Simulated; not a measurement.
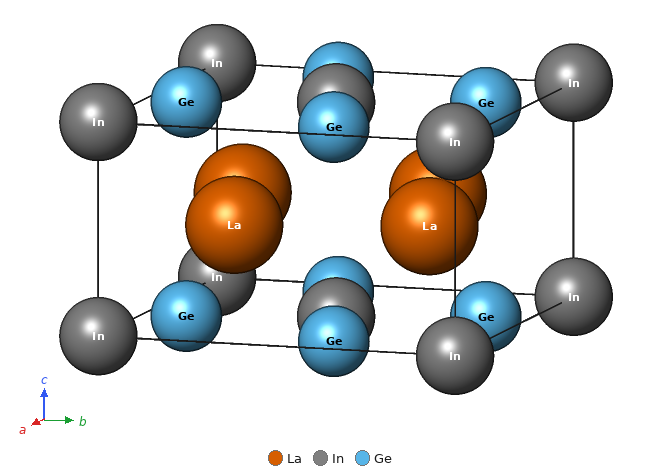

The figure gives a spheres-only picture of the atoms, viewed slightly off an axis. The wireframe shows the conventional unit cell. Cell: a = 7.43 Å, b = 7.43 Å, c = 4.29 Å, α = 90.00°, β = 90.00°, γ = 90.00°.

Note that this is a generated cell, made by putting these elements into a known structure type (the compound may or may not exist in this form), and that it hasn't been relaxed. It was the input of a calculation with the program.

Notes on the structure:

Answer. Its composition is La2InGe2. It belongs to space group P4/mbm (No. 127) and has a primitive tetragonal lattice. Atoms per cell: 10 (4 La, 2 In, 4 Ge). The neighbours of La are six Ge at about 3.0 to 3.1 Å. Each In atom has four Ge in a square planar arrangement at about 3.0 Å around it. Each Ge is bonded to six La, two In and one Ge (about 3.0 to 3.1 Å to La, 3.0 Å to In, 2.5 Å to Ge).

All computed values are from DFT, PAW plane waves, PBE, spin-orbit. Settings: plane waves to 420 eV, k-points on a 4×4×7 grid, Fermi-Dirac smearing of 0.13 eV, no moments seeded, so the run stays non-magnetic, spinor wavefunctions.

Predict the gap.

Answer. A metal: bands cross the Fermi level.

Give the Bader charge of each element.

Answer. La +1.19 e; In -0.30 e; Ge -1.04 e.

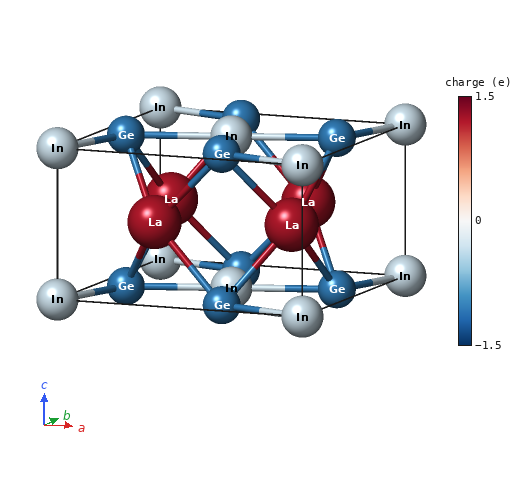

The atoms coloured by those charges. The run's cell of 10 atoms is drawn.

Do the forces and the stress vanish for this geometry?

Answer. No. The largest force is 0.07 eV/Å, on Ge. The pressure is 8.7 GPa, so the cell would expand.

Cost: the run behind this (10 atoms in its input) took 2.9 min on 4 threads (processor not recorded). The program was a development build.
